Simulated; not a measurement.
System: ZrTiO₄, space group I-4m2 (No. 119) (cell built by us, not taken from a database).

Starting cell:
```yaml
crystal:
  lattice:
    - [-1.94187, 1.94187, 5.06804]
    - [1.94187, -1.94187, 5.06804]
    - [1.94187, 1.94187, -5.06804]
  atoms:
    - { symbol: Ti, position: [0.00000, 0.00000, 0.00000] }
    - { symbol: Zr, position: [0.75000, 0.25000, 0.50000] }
    - { symbol: O, position: [0.96397, 0.46397, 0.50000] }
    - { symbol: O, position: [0.19370, 0.19370, 0.00000] }
    - { symbol: O, position: [0.53603, 0.03603, 0.50000] }
    - { symbol: O, position: [0.80630, 0.80630, 0.00000] }
```

Method: perturbation theory at the zone centre of a relaxed insulator, optical modes (intensities summed over a level), dielectric tensors and Born charges, a negative frequency is imaginary, spin-unpolarised plane waves. Level: PBEsol.

```csv
setting,value
periodic directions,3
potentials,PAW
wave cutoff,420 eV
k mesh,8×8×8
```

Describe the result: the infrared spectrum of the zone-centre phonons.

Two modes are imaginary, the softest at 144.6i cm⁻¹, so the structure is dynamically unstable. The strongest infrared line is at 402.1 cm⁻¹, followed by 235.7 (79 % of it), 395.1 (70 % of it) and 655.0 (35 % of it).

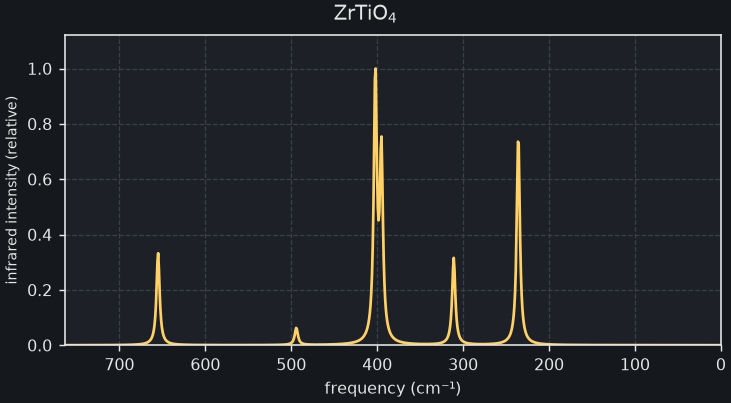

Lines are broadened by Lorentzians of 4.4 cm⁻¹ full width; the spectrum is scaled to its strongest line. These are zero-field (TO) frequencies; inactive modes don't show. Modes with imaginary frequency are left out of the spectrum.

The PBEsol phonon run behind this took 5.2 min on 4 threads of Arm Neoverse V2, with a peak memory of 2.8 GiB. Launch command: `dft run input.yaml --threads 4 --pin off --max-ram 6451MiB --backend cpu --events-out ev --progress --plain --runs-dir out`. The host was shared, so the time is rough. The program was a development build.
